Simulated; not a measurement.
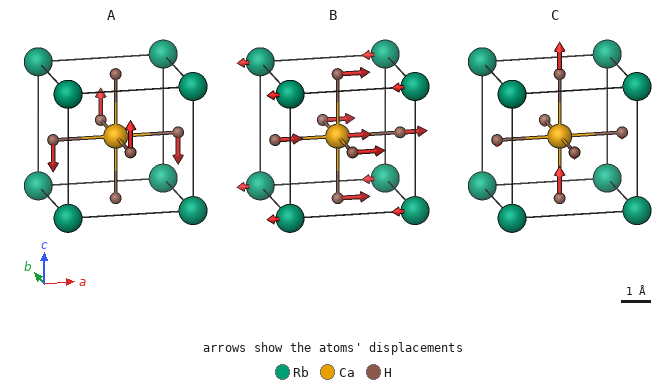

Three optical modes of solid RbCaH₃ (a generated structure) at the zone centre, in no order (one member of each degenerate set). The red arrows give the relative displacements of the atoms. The picture is a ball-and-stick view of the cell of the calculation, seen slightly off an axis. Only the shorter bonds are drawn.

These are results of DFT PBE, scalar-relativistic, plane waves, PAW, not measurements. Set-up: plane-wave cutoff 420 eV; k-point mesh 6 × 6 × 6; occupations fixed; no spin polarisation.

Frequencies are those without the non-analytic (LO–TO) term.

### Rank the modes by frequency, softest first.

B (98 cm⁻¹), A (386 cm⁻¹), C (1069 cm⁻¹). B, T₁u: All motion is along a; the kinetic energy is shared as Ca 61 %, Rb 34 %, H 5 %. A, T₂u: The Rb and Ca atoms stay at rest; all motion is along c; atoms of one kind move against one another, with no net shift of their sublattice. C, T₁u: The Rb atoms stay at rest; the Ca atoms hardly move; all motion is along c; it stretches short Ca–H bonds (2.27 Å); the kinetic energy is shared as H 99 %, Ca 1 %.

The PBE phonon run behind this took 3.5 min on one thread of Arm Neoverse V1, with a peak memory of 0.78 GiB. Launch command: `dft run input.yaml --threads 1 --pin off --max-ram 2560MiB --backend cpu --events-out ev --progress --plain --runs-dir out`. The host was shared, so the time is rough. The program was a development build.
